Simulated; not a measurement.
Single-point calculation, with input and output: MoS$_{2}$ (part 2 of 2)

MoS$_{2}$ (R-3m, 3 atoms in the cell); DFT, HSE06, plane waves, PAW, no spin polarisation; cutoff 420 eV, 4×4×4 k-mesh, Fermi–Dirac smearing of 0.02 eV. The structure was built on a prototype by a generator. The geometry comes from this level: r2scan-rvv10.

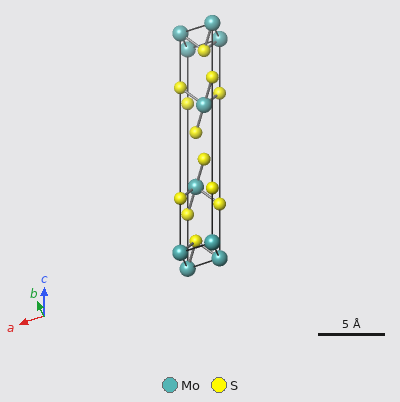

Figure 1. The structure as given in the input (ball-and-stick view of the cell 3 times as large as that of the calculation, set on its symmetry axes, seen at an oblique angle).

```
hybrid outer 2: dexx = +2.243e-6 eV, tail = 1.78e-8 eV, Δε = 2.91e-3 eV (about 1.79e-4 eV left of the loop's levels), ΔF = 3.50e-3 eV/Å (tail 4.98e-4)
hybrid SCF converged: 2 outer / 18 inner (+10 warm-up), last move |dexx| = 2.24e-6 eV, tail = 1.78e-8 eV
Stability not checked: this state was not tested for a lower state beside it, because the functional holds exact exchange (a hybrid, or Hartree-Fock), whose exchange loop this test does not read (fock_operator; see scf.lower_state_search)
Free energy (F): -6764.592953 eV
Frozen-core exchange: fock
Harris-Foulkes:  -6764.592953 eV  (|F-HF|=1.64e-11)
Internal energy: -6764.587477 eV  (E = F + TS)
E sigma→0 (E₀):  -6764.590215 eV
Entropy (-TS):   -0.005476 eV (-1.825 meV/atom)
Fermi energy:    10.934416 eV
--- Per-component energies (eV) ---
  E_band       = -200.033443
  E_kinetic    = 653.522573
  E_local      = -1892.517010  (includes V_loc(G=0)·N_el)
  E_nonlocal   = 197.360239
  E_hartree    = 719.307662
  E_xc         = -303.173204
  E_vxc        = -322.742899  (∫ρ·V_xc dr)
  E_exx        = -64.083051  (= α·E_x^exact, valence–valence)
  E_paw        = -4413.917697  (= ΣΔE_a)
  E_vpaw       = -146.106027  (= ΣTr[D̂ρ^β])
  E_aug_tail   = 0.000046  (compensation charges beyond the density's cutoff)
  E_ewald      = -1660.461092
  E_core_change = -0.625942  (= ΣΔE_core)
  E_smearing   = -0.005476  (= −TS)
  E_closure    = -0.000000  (closes the sum)
  Σ components = -6764.592953   (vs F -6764.592953, Δ=0.00e0)
--- Forces (eV/Å), atoms counted from 1 ---
  atom   1  Mo    -0.00000000     0.00000000     0.00000000
  atom   2  S      0.00000000     0.00000000     0.73897201
  atom   3  S     -0.00000000    -0.00000000    -0.73897201
  max |Σ_I F_I| component: 1.11e-16 eV/Å
--- Stress (GPa, compression-positive) ---
        0.146364       0.000000       0.000000
        0.000000       0.146364       0.000000
        0.000000       0.000000      -3.786521
  P = ⅓ Tr σ = -1.1646 GPa (-11.646 kbar)
--- Band table (eV; the first three rows and the last of 13) ---
  k-point 0: bands = ["-55.1000", "-27.7010", "-27.6408", "-27.6408", "-5.9104", "-4.1369", "2.9392", "6.3583", "6.3583", "8.8940", "9.4337", "9.8257", "9.8257", "10.5872", "10.5872", "14.7339", "14.7339"]
  k-point 1: bands = ["-55.0783", "-27.8634", "-27.6933", "-27.6587", "-4.9387", "-3.9269", "4.0307", "5.2437", "6.0535", "6.5710", "8.4127", "8.5853", "9.1230", "11.7979", "12.0694", "14.4395", "14.5283"]
  k-point 2: bands = ["-55.0566", "-28.0778", "-27.7466", "-27.6145", "-4.1061", "-3.1192", "3.0920", "4.8876", "4.9317", "6.1252", "7.5095", "8.6894", "9.0832", "12.4098", "13.3960", "14.7387", "15.5978"]
  k-point 12: bands = ["-55.1000", "-27.7015", "-27.6409", "-27.6409", "-5.5502", "-4.6998", "4.2162", "6.3277", "6.3872", "6.3872", "9.8405", "9.8405", "10.4323", "10.4323", "10.7333", "14.9024", "14.9024"]
```

File rho_z.tsv:
```
# z_ang	rho[e/angstrom^3]
# format = dft-planar-average/11
# lattice	1.596530049	0.921757054	6.077231399
# lattice	-1.596530049	0.921757054	6.077231399
# lattice	0.000000000	-1.843514107	6.077231399
# sites	3
# site	42	0.000000000	0.000000000	0.000000000
# site	16	0.000000000	0.000000000	4.511008546
# site	16	0.000000000	0.000000000	13.720685649
0.000000	8.057600e-1
0.264612	7.924083e-1
0.529224	7.505000e-1
0.793836	6.790482e-1
1.058449	5.858758e-1
1.323061	4.885614e-1
1.587673	4.061825e-1
1.852285	3.497656e-1
2.116897	3.186727e-1
2.381509	3.041191e-1
2.646122	2.970506e-1
2.910734	2.932913e-1
3.175346	2.920647e-1
3.439958	2.932913e-1
3.704570	2.970506e-1
3.969182	3.041191e-1
4.233795	3.186727e-1
4.498407	3.497656e-1
4.763019	4.061825e-1
5.027631	4.885614e-1
5.292243	5.858758e-1
5.556855	6.790482e-1
5.821467	7.505000e-1
6.086080	7.924083e-1
```

File v_z.tsv:
```
# z_ang	v_es[eV]	v_tot[eV]
# format = dft-planar-average/11
# xc	hse06
# density_cutoff_ev	1680
# datasets	Mo=:simpson_from_first_knot:soft:fock:shift=0	S=:simpson_from_first_knot:soft:fock:shift=0
# lattice	1.596530049	0.921757054	6.077231399
# lattice	-1.596530049	0.921757054	6.077231399
# lattice	0.000000000	-1.843514107	6.077231399
# sites	3
# site	42	0.000000000	0.000000000	0.000000000
# site	16	0.000000000	0.000000000	4.511008546
# site	16	0.000000000	0.000000000	13.720685649
0.000000	3.696980e-1	-9.703735e0
0.264612	4.628690e-1	-9.564898e0
0.529224	7.938520e-1	-9.118107e0
0.793836	1.455673e0	-8.294907e0
1.058449	2.455508e0	-7.086005e0
1.323061	3.673933e0	-5.605905e0
1.587673	4.955135e0	-4.025097e0
1.852285	6.158610e0	-2.518506e0
2.116897	7.190686e0	-1.215157e0
2.381509	8.041964e0	-1.620393e-1
2.646122	8.754999e0	6.599107e-1
2.910734	9.284700e0	1.232132e0
3.175346	9.487562e0	1.446522e0
3.439958	9.284700e0	1.232132e0
3.704570	8.754999e0	6.599107e-1
3.969182	8.041964e0	-1.620393e-1
4.233795	7.190686e0	-1.215157e0
4.498407	6.158610e0	-2.518506e0
4.763019	4.955135e0	-4.025097e0
5.027631	3.673933e0	-5.605905e0
5.292243	2.455508e0	-7.086005e0
5.556855	1.455673e0	-8.294907e0
5.821467	7.938520e-1	-9.118107e0
6.086080	4.628690e-1	-9.564898e0
```

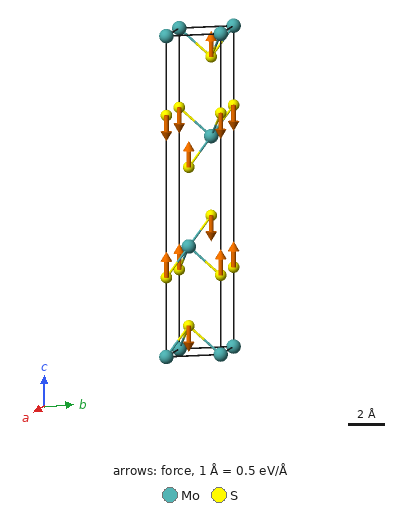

Figure 2. Forces on the atoms as orange arrows (ball-and-stick view of the cell 3 times as large as that of the calculation, set on its symmetry axes, seen slightly off an axis). The largest act on S2, S3 (0.74 eV/Å). Atoms are counted from 1 in the order of the input and aren't labelled in the picture. 

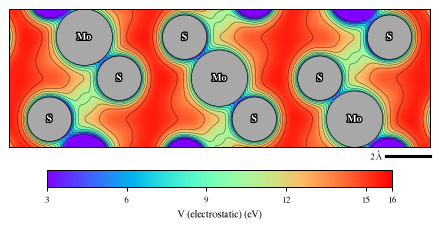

Figure 3. Electrostatic potential energy of an electron on the (110) plane of the conventional cell. Grey discs, where drawn, cover atomic cores. The section cuts through Mo and S sites. Outside the cores the potential energy rises away from the atoms and is highest about 1.9 Å from the nearest atoms; outside the discs it spans about 12 eV, and its zero is arbitrary. The plotted fields are those of the smooth pseudo-waves, so they aren't physical inside the PAW spheres.

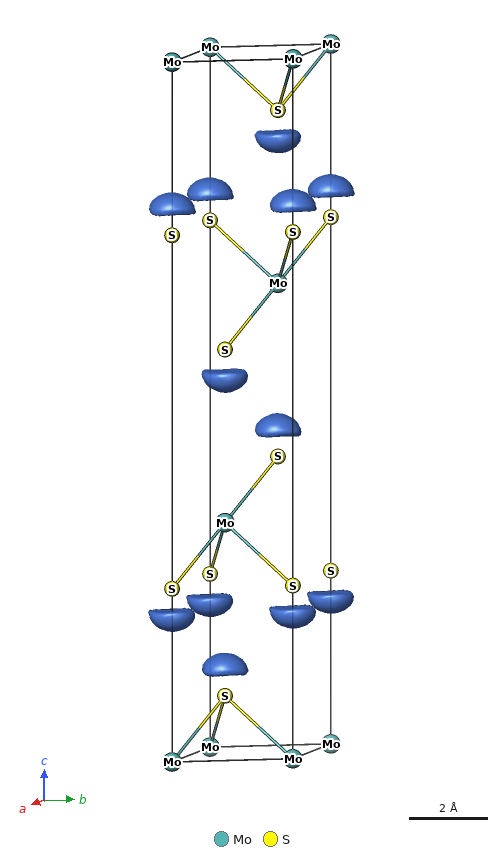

Figure 4. Isosurface of the electron localisation function at 0.9 (blue), seen slightly off an axis. Only the valence region is drawn (cores and ρ < 0.01 e/Å³ removed). Sticks mark near contacts. The outline is the cell set on symmetry axes. Profiles from the grid: Mo–S (2.42 Å): the ELF is about 0.40 at the midpoint.

The run was set up as follows.

The input:
```yaml
crystal:
  lattice:
    - [1.5965300489, 0.9217570535, 6.0772313985]
    - [-1.5965300489, 0.9217570535, 6.0772313985]
    - [0.0, -1.843514107, 6.0772313985]
  atoms:
    - { symbol: Mo, position: [0.0, 0.0, 0.0] }
    - { symbol: S, position: [0.2474267338, 0.2474267338, 0.2474267338] }
    - { symbol: S, position: [0.7525732662, 0.7525732662, 0.7525732662] }
kpoints:
  mp_grid: { grid: [4, 4, 4] }
hamiltonian:
  xc: hse06
scf:
  occupations: { method: fermi_dirac, width: 0.02 }
  n_extra_bands: 4
output:
  forces: true
  stress: true
  eigenvalues: true
  write_density: true
  write_potential: true
  elf: true
  volumetric_format: npy
```

Launch command:
```bash
dft run input.yaml --threads 4 --pin off --max-ram 3686MiB --backend cpu --events-out ev --progress --plain --runs-dir out
```

Key numbers:

| quantity | value |
| --- | --- |
| outcome | converged |
| space group (tolerance 0.01 Å) | R-3m (166) |
| electrons treated | 26 |
| free energy | −6764.5930 eV |
| Fermi energy | 10.934 eV |
| band gap | none (metallic) |
| pressure | −1.16 GPa |
| largest force (length of the vector) | 0.739 eV/Å |
| hardware | 4 threads of an x86-64 CPU, shared host |
| wall time | 23 s (CPU time 74 s) |
| peak memory | 0.86 GiB |

The program warns: the exchange loop's threshold is looser than advised for the stress; the SCF threshold is looser than advised for the printed stress. The k-point mesh may be coarse for a cell of this size, so the results may not be converged.
